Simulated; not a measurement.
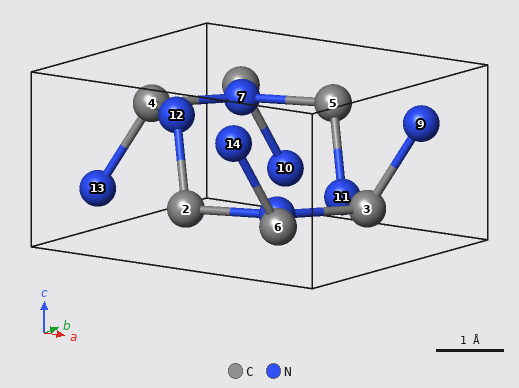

Starting structure of solid C3N4 (built on the beta-nitride host type). The picture is a ball-and-stick view of the cell of the calculation, seen slightly off an axis.

Level of theory: DFT, PBE, plane waves, PAW.

The input:
```yaml
crystal:
  lattice:
    - [6.8786561, 0.0, 0.0]
    - [-3.43932805, 5.95709093, 0.0]
    - [0.0, 0.0, 2.62788462]
  atoms:
    - { symbol: C, position: [0.23108243, 0.82494615, 0.75] }
    - { symbol: C, position: [0.40613628, 0.23108243, 0.25] }
    - { symbol: C, position: [0.82494615, 0.59386372, 0.25] }
    - { symbol: C, position: [0.17505385, 0.40613628, 0.75] }
    - { symbol: C, position: [0.59386372, 0.76891757, 0.75] }
    - { symbol: C, position: [0.76891757, 0.17505385, 0.25] }
    - { symbol: "N", position: [0.33333333, 0.66666667, 0.75] }
    - { symbol: "N", position: [0.66666667, 0.33333333, 0.25] }
    - { symbol: "N", position: [0.96919449, 0.6698534, 0.75] }
    - { symbol: "N", position: [0.29934109, 0.96919449, 0.25] }
    - { symbol: "N", position: [0.6698534, 0.70065891, 0.25] }
    - { symbol: "N", position: [0.3301466, 0.29934109, 0.75] }
    - { symbol: "N", position: [0.03080551, 0.3301466, 0.25] }
    - { symbol: "N", position: [0.70065891, 0.03080551, 0.75] }
kpoints:
  mp_grid: { grid: [6, 6, 8] }
hamiltonian:
  xc: pbe
scf:
  occupations: { method: fermi_dirac, width: 0.02 }
relax:
  f_tol: 0.005
  cell: {}
```

**Predict the outcome.**

Over 7 accepted moves (9 points after the start) the energy falls by 316 meV per atom. The largest force component goes from 0.46 to 0.00045 eV/Å. Pressure: −56.22 GPa at the start and −0.03 GPa at the end. At 2 points the geometry stayed and the basis and grid were re-selected for the new cell (energy shift of 3.7 meV per atom at most each time). The largest moves relative to the cell, 0.026 Å, are those of C1, C2, C3, C4, C5 and C6. C3 goes along [−3 1 0]. By element the largest moves are C 0.026 Å, N 0.018 Å. The drawn cell changes as follows: a = b 6.879 → 6.448 Å (−6.3 %), c 2.628 → 2.422 Å (−7.8 %); the volume changes by −19.0 %. Some distances before and after: C1–N10 1.570 → 1.457 Å, C1–N7 1.564 → 1.469 Å. The space group stays P6_3/m (No. 176). Cost: 23 s on 1 × NVIDIA H100 80GB HBM3 with 2 threads of AMD EPYC 7R13 Processor (Zen 3), on a shared host, peak memory 1 GiB.

Step by step:

```csv
step,"E − E(0), meV/atom","largest force component, eV/Å","pressure, GPa","volume, Å³/atom",note
0,0.00,0.4625,-56.22,7.692,
1,-252.58,0.3436,-30.93,6.837,
2,-309.62,0.2869,16.89,6.013,
3,-319.94,0.0455,-0.67,6.260,
4,-320.07,0.0250,0.00,6.248,
5,-320.07,0.0012,0.00,6.248,
6,-316.40,0.0019,-1.29,6.248,"same geometry, new basis"
7,-316.62,0.0072,0.02,6.229,
8,-316.62,0.0004,0.00,6.229,
9,-316.47,0.0004,-0.03,6.229,"same geometry, new basis"
```

The structure at the end:

```xyz
14
Lattice="6.4477 0.0000 0.0000 -3.2239 5.5839 0.0000 0.0000 0.0000 2.4221" Properties=species:S:1:pos:R:3 pbc="T T T"
C    -1.1871    4.5876    1.8166
C     1.8812    1.2657    0.6055
C     3.3794    3.3218    0.6055
C    -0.1555    2.2620    1.8166
C     1.3426    4.3182    1.8166
C     4.4110    0.9963    0.6055
N     0.0000    3.7226    1.8166
N     3.2239    1.8613    0.6055
N     4.0721    3.7416    1.8166
N    -1.2043    5.3973    0.6055
N     2.0525    3.9282    0.6055
N     1.1713    1.6557    1.8166
N    -0.8482    1.8422    0.6055
N     4.4282    0.1866    1.8166
```

After the run, drawn alike:

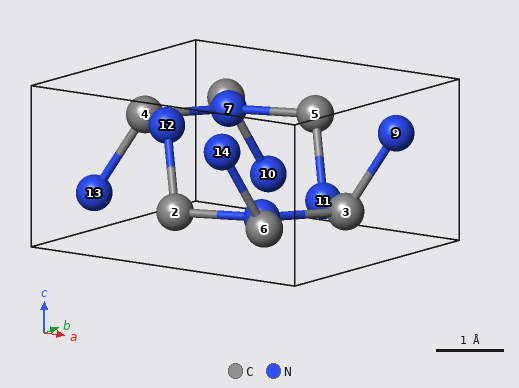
